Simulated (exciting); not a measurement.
**Energy of PtS along an even scaling of the cell**

System: PtS (2 atoms in the cell).
Method: Kohn-Sham DFT of a periodic cell, PBE, all-electron LAPW+lo, shipped species files, no spin polarisation (exciting sodium).

The 7 runs differ only in the geometry, by an even scaling of the cell at fixed fractional positions. The structure was built on a prototype by a generator; it need not be a known phase.

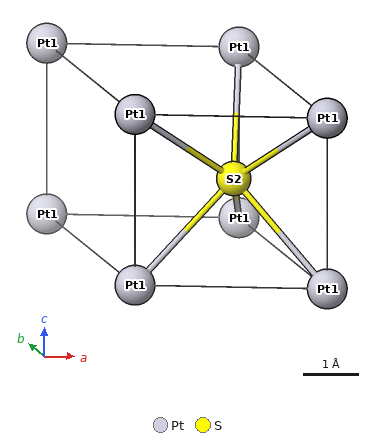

Figure 1. The structure of run 4 (ball-and-stick view of the cell of the calculation, seen at an oblique angle; atoms are numbered from 1 in the order of the input).

### Input of run 4
```
<input>
  <title>PtS</title>
  <structure speciespath="./" tshift="false">
    <crystal scale="1">
      <basevect>6.668392378384 0.000000000000 0.000000000000</basevect>
      <basevect>-3.334196189192 5.774997216500 0.000000000000</basevect>
      <basevect>0.000000000000 0.000000000000 6.508020581845</basevect>
    </crystal>
    <species speciesfile="Pt.xml" rmt="2.3">
      <atom coord="0.000000000000 0.000000000000 0.000000000000"/>
    </species>
    <species speciesfile="S.xml" rmt="1.9">
      <atom coord="0.666666666667 0.333333333333 0.500000000000"/>
    </species>
  </structure>
  <groundstate do="fromscratch" ngridk="9 9 8" rgkmax="7.5" gmaxvr="14" lmaxapw="10" lmaxmat="10" lmaxvr="8" xctype="GGA_PBE" stype="Fermi Dirac" swidth="0.00183747" nempty="14" ValenceRelativity="iora*" epsengy="1e-05" epspot="1e-05" maxscl="60" tforce="true" outputlevel="normal"/>
</input>
```

Command:
```bash
OMP_NUM_THREADS=1 exciting_smp
```

Run 2 has the same physical settings and fractional positions; its lattice vectors (Å) are:
```
   3.481069    0.000000    0.000000
  -1.740535    3.014695    0.000000
   0.000000    0.000000    3.397351
```

### Results, with one run withheld

```csv
run,volume per atom (Å³),"free energy per atom, from the lowest run given (meV)"
1,17.455,0.00
2,17.827,?
3,18.198,37.29
4,18.569,63.53
5,18.941,88.15
6,19.312,126.11
7,19.683,162.47
```

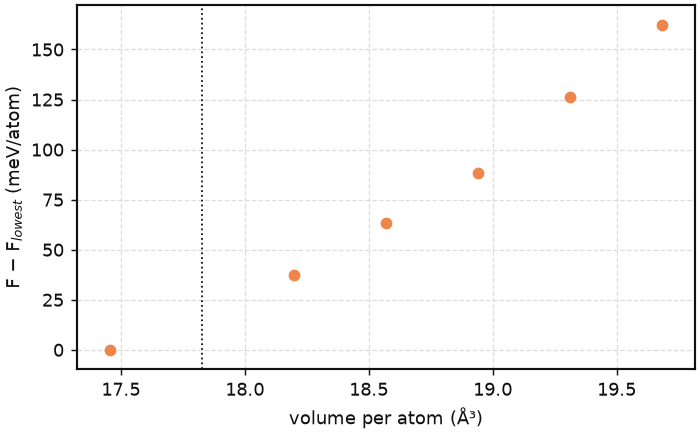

Figure 2. Free energy per atom of the runs given; the dotted line marks run 2.

Estimate the energy of run 2 from the others.

A cubic polynomial in V^(−2/3) (the Birch–Murnaghan form), fitted to the 6 runs given, misses them by at most 2.58 meV per atom. With x = V^(−2/3) − 0.14210 Å⁻², it reads F = 69.178 − 14673 x + 7.7238e+05 x² − 2.3103e+07 x³ (meV per atom). At run 2 it gives 17.26 meV per atom, and the run itself gives 15.36. The fit has no minimum inside this range.

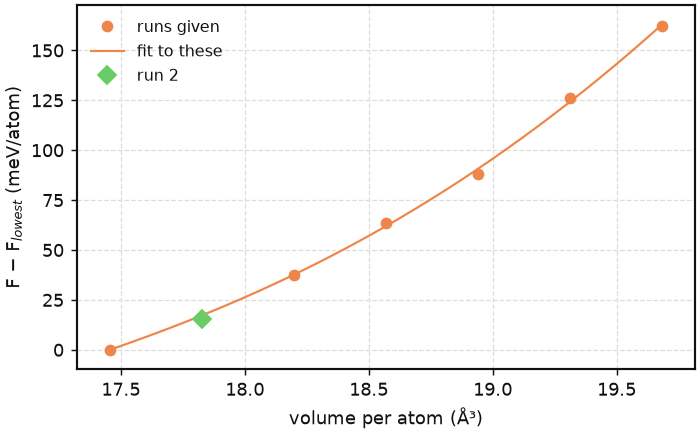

Figure 3. The fit and the withheld run.

### Some lines of the output (run 2)
```
[...]
 DOS at Fermi energy (states/Ha/cell)       :        27.82563174
 Absolute change in total energy   (target) :  0.115259E-03  ( 0.100000E-04)
 Total energy                               :    -18845.88891053
 Fermi energy                               :         0.31293938
 DOS at Fermi energy (states/Ha/cell)       :        27.82563127
 Absolute change in total energy   (target) :  0.528520E-04  ( 0.100000E-04)
 Total energy                               :    -18845.88890383
 DOS at Fermi energy (states/Ha/cell)       :        27.82563111
 Absolute change in total energy   (target) :  0.669441E-05  ( 0.100000E-04)
 Total energy                               :    -18845.88890487
 DOS at Fermi energy (states/Ha/cell)       :        27.82563088
 Absolute change in total energy   (target) :  0.103254E-05  ( 0.100000E-04)
 Total energy                               :    -18845.88890472
 DOS at Fermi energy (states/Ha/cell)       :        27.82563096
```

Notes: Spin–orbit coupling is left out, which matters for Pt.

Wall time of the runs with 2 atoms in the input: PBE equation of state (6 runs), 3.1 to 4.3 min each; PBE single point, 3.8 min. They ran on one thread of Arm Neoverse V1. The times give a sense of scale, and aren't a controlled comparison. The hosts were shared, so the times are rough.
